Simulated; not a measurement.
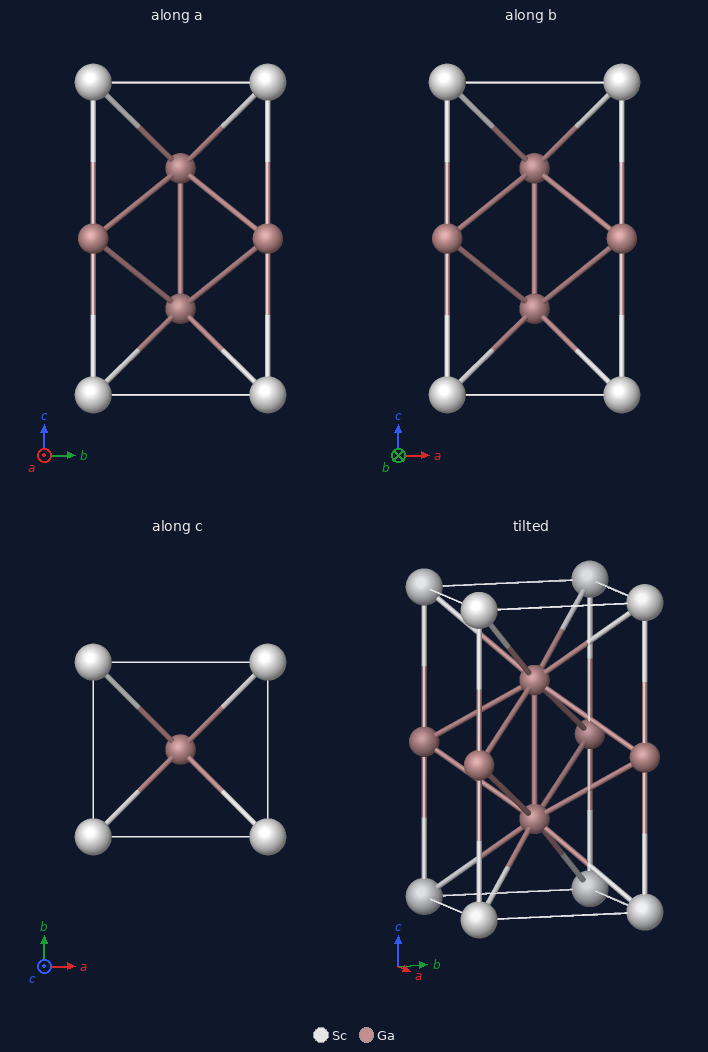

The image is a ball-and-stick drawing of a crystal, viewed along the a axis, along the b axis, along the c axis and slightly off an axis. The parallelepiped is the conventional unit cell.

Lattice parameters: a = 3.454 Å, b = 3.454 Å, c = 6.186 Å, α = 90.00°, β = 90.00°, γ = 90.00°. Put a along x and b in the xy plane.

Q: Set out the cell and atoms as a POSCAR file, with free fractional coordinates to two decimals.

A:
```
Sc Ga
1.0
     3.454    0.000    0.000
     0.000    3.454    0.000
     0.000    0.000    6.186
Sc Ga
1 3
Direct
  0.00 0.00 0.00
  0.00 0.00 0.50
  0.50 0.50 0.28
  0.50 0.50 0.72
```

The structure comes from a random cell made by a generator, so it need not be a real form of the compound. Earlier steps of the study may have refined or changed the cell and positions. It was run through an electronic-structure code as a DFT input.

Cost: the PBE single point behind this (4 atoms in its input) needed 14 s (wall time) on one thread of AMD EPYC 7R43 (Zen 3), with a peak memory of 0.46 GiB. The host was shared, and the program was a development build.
